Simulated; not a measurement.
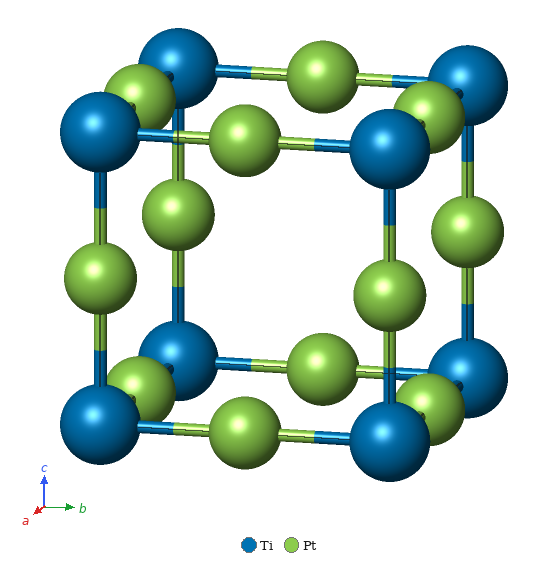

Structure drawing (ball-and-stick), viewed slightly off an axis. The parallelepiped is the conventional unit cell. Cell: a = 4.71 Å, b = 4.71 Å, c = 4.71 Å, α = 90.00°, β = 90.00°, γ = 90.00°.

Provenance: a random cell made by a generator, so it need not be a real form of the compound. Earlier steps of the study may have refined or changed the cell and positions. It was run through an electronic-structure code as a DFT input.

### Give a description of the structure.

The compound is TiPt$_{3}$. Space group Pm-3m (No. 221), lattice primitive cubic. The arrangement is known as ReO₃ type. Atoms per cell: 4 (1 Ti, 3 Pt). Around each Ti lie six Pt in an octahedral arrangement at about 2.4 Å. Pt is linked to two Ti in a linear arrangement at about 2.4 Å. The bonds build a three-dimensional framework.

Setup: DFT PBE, scalar-relativistic, plane waves, PAW; a kinetic-energy cutoff of 420 eV, a 10×10×10 sampling of the Brillouin zone, Gaussian smearing of 0.1 eV, no spin polarisation.

### Does it come out as a metal, or with a gap?

No gap: in this calculation bands cross the Fermi level.

### List the Bader charges.

Ti +1.30 e; Pt -0.43 e.

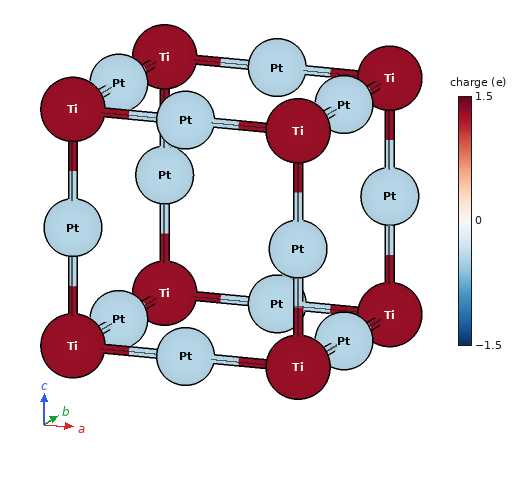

The atoms coloured by those charges. The run's cell of 4 atoms is drawn.

### Can this geometry be taken as optimised?

Yes. All forces vanish to within 0.01 eV/Å. The pressure is 0.0 GPa, close to zero.

The PBE single point behind this (4 atoms in its input) took 71 s of wall time on one thread of Arm Neoverse V1, with a peak memory of 0.57 GiB. Command: `dft run input.yaml --threads 1 --pin off --max-ram 2560MiB --backend cpu --events-out ev --progress --plain --runs-dir out`. The host was shared, and the program was a development build.
